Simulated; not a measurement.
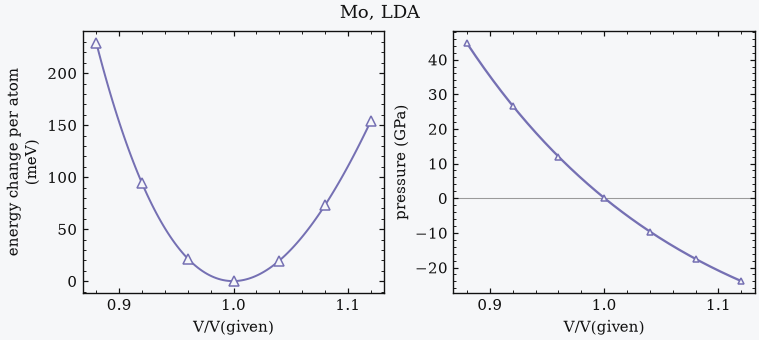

Computed with an electronic-structure code: plane-wave DFT, scalar-relativistic PAW made under PBE with cores redone for the functional, no dispersion; the given relaxed cell is scaled uniformly, energy at zero smearing counts from the unscaled cell, pressure at the given Fermi-Dirac smearing is positive in compression. Level: LDA, no spin polarisation.

- wave cutoff: 420 eV
- smearing width: 0.1 eV
- k mesh: 9×9×14

Starting cell:
```cif
data_structure
_symmetry_space_group_name_H-M 'P 1'
_symmetry_Int_Tables_number 1
_cell_length_a 4.5940
_cell_length_b 4.5940
_cell_length_c 2.5186
_cell_angle_alpha 90.000
_cell_angle_beta 90.000
_cell_angle_gamma 120.000
_cell_volume 46.03
loop_
_atom_site_label
_atom_site_type_symbol
_atom_site_fract_x
_atom_site_fract_y
_atom_site_fract_z
_atom_site_occupancy
Mo1 Mo 0.00000 0.00000 0.00000 1
Mo2 Mo 0.33333 0.66667 0.50000 1
Mo3 Mo 0.66667 0.33333 0.50000 1
```

Caption: Energy change per atom and pressure against V/V(given) for Mo, space group P6/mmm (No. 191).

V(given) is 15.34 Å³/atom.

A third-order Birch–Murnaghan fit gives V0 = 15.34 Å³/atom, B0 = 269 GPa and B′ = 4.1. The energy change per atom is 229 meV at V/V(given) 0.88 and 154 meV at 1.12; the lowest computed point is at V/V(given) 1.00 (0 meV), in a single well. The pressure falls from 44.68 GPa at V/V(given) 0.88 to −23.93 GPa at 1.12, and changes sign near 1.00.

Input of one of the runs behind the figure:
```
crystal:
  lattice:
    - [4.5318871904, 0.0, 0.0]
    - [-2.2659435952, 3.924729434, 0.0]
    - [0.0, 0.0, 2.4845737482]
  atoms:
    - { symbol: Mo, position: [0.0, 1.0, 1.0] }
    - { symbol: Mo, position: [0.3333333333, 0.6666666667, 0.5] }
    - { symbol: Mo, position: [0.6666666667, 0.3333333333, 0.5] }
hamiltonian:
  xc: lda
  pseudopotentials:
    kind: paw
    paw:
      Mo: "pseudopotentials/Mo.paw"
basis:
  ecutwfc: 420
  fft_grid_basis: typed
kpoints:
  mp_grid: { grid: [9, 9, 14], shift: [0, 0, 0] }
magnetization:
  spin_polarized: false
scf:
  occupations: { method: fermi_dirac, width: 0.1 }
  lower_state_search: "off"
output:
  stress: true
```

Cost: 7 timed runs behind this (inputs of 3 atoms) needed 1.3 to 2.1 s of wall time each (median 1.8 s), on 2 threads (processor not recorded). The program was a development build.
